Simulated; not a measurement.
System: CeO₂ (space group Fm-3m).

Method: plane-wave density functional theory, PAW datasets, Gaussian smearing 0.05 eV: equation of state, the given cell scaled in volume with shape and atoms relaxed at each volume (as far as symmetry leaves them free); third-order Birch-Murnaghan fit. All runs: no spin polarisation.

- PAW set: soft_2

Settings that differ: r2SCAN: wave cutoff 500 eV, k mesh 8×8×8; PBE: wave cutoff 420 eV, k mesh 12×12×12; V(given) differs: r2SCAN 13.40 Å³/atom, PBE 13.60 Å³/atom.

Predict the energy above the given cell against V/V(given), with one curve for each functional. The cases: r2SCAN; PBE.

The fitted equilibrium volumes, smallest first, are r2SCAN 13.40, PBE 13.60 Å³/atom. The fitted bulk moduli, smallest first, are PBE 174, r2SCAN 191 GPa.

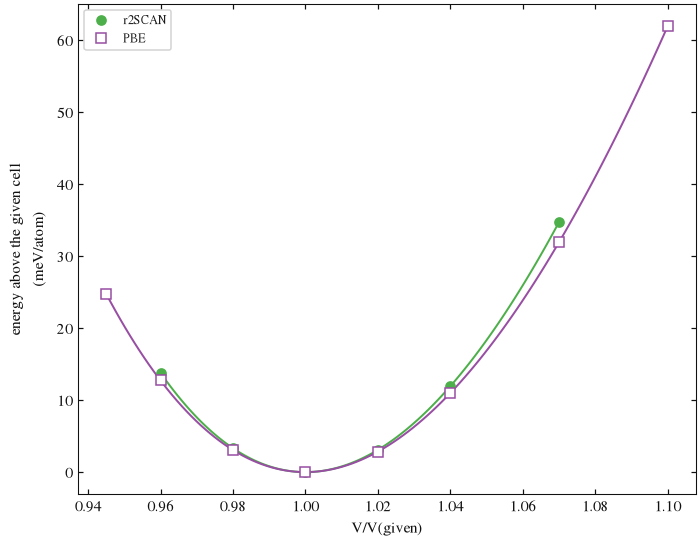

Wall times with 3 atoms in the input, where recorded: PBE single point (8 runs), 3.5 to 27 s each; r2SCAN single point (6 runs), 10 to 33 s each. They ran on 2 threads of Arm Neoverse N1. Each time covers all that its run computed. The hosts were shared, and the program was a development build.
